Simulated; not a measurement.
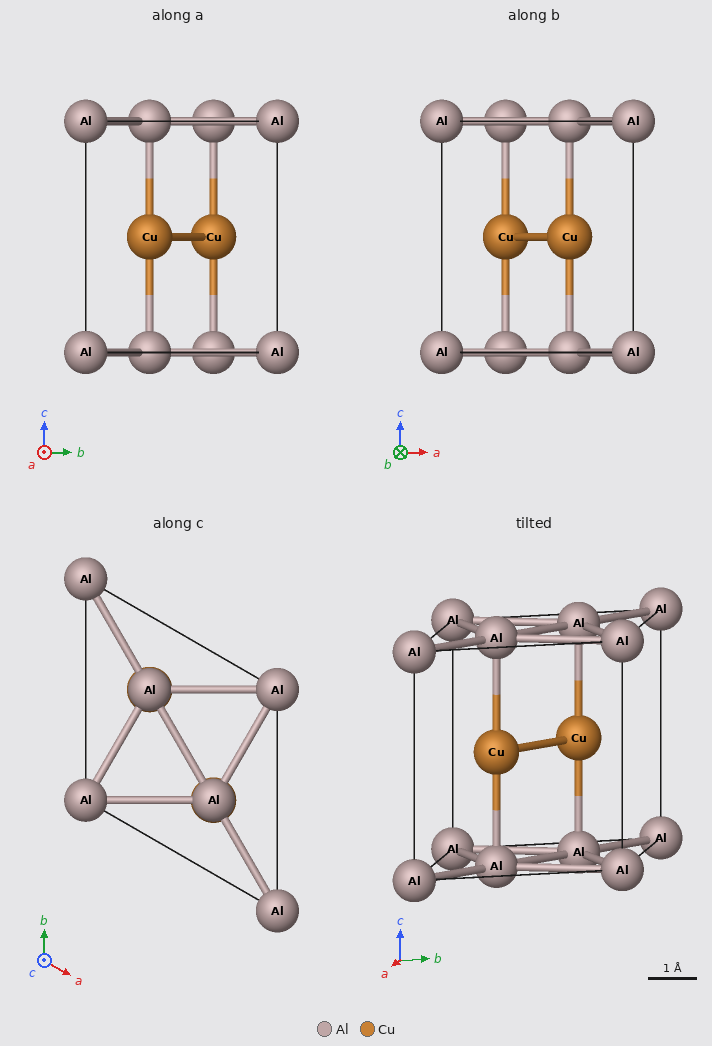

An orthographic ball-and-stick view of the structure, along the a axis, along the b axis, along the c axis and slightly off an axis. Lines trace the edges of the conventional unit cell.

Lattice parameters: a = 4.656 Å, b = 4.656 Å, c = 4.864 Å, α = 90.00°, β = 90.00°, γ = 120.00°. Put a along x and b in the xy plane.

**Convert the drawing into a POSCAR file.**

```
Al Cu
1.0
     4.656    0.000    0.000
    -2.328    4.032    0.000
     0.000    0.000    4.864
Al Cu
3 2
Direct
  0.3333 0.6667 0.0000
  0.6667 0.3333 0.0000
  0.0000 0.0000 0.0000
  0.3333 0.6667 0.5000
  0.6667 0.3333 0.5000
```

Starting structure: a random cell made by a generator, so it need not be a real form of the compound. Earlier steps of the study may have refined or changed the cell and positions. The program was used for an electronic-structure calculation on it.

Run time: the PBE single point behind this (5 atoms in its input) took 81 s (wall time) on one thread of Intel Xeon Platinum 8488C (Sapphire Rapids), with a peak memory of 0.66 GiB. The host was shared with other jobs. The program was a development build.
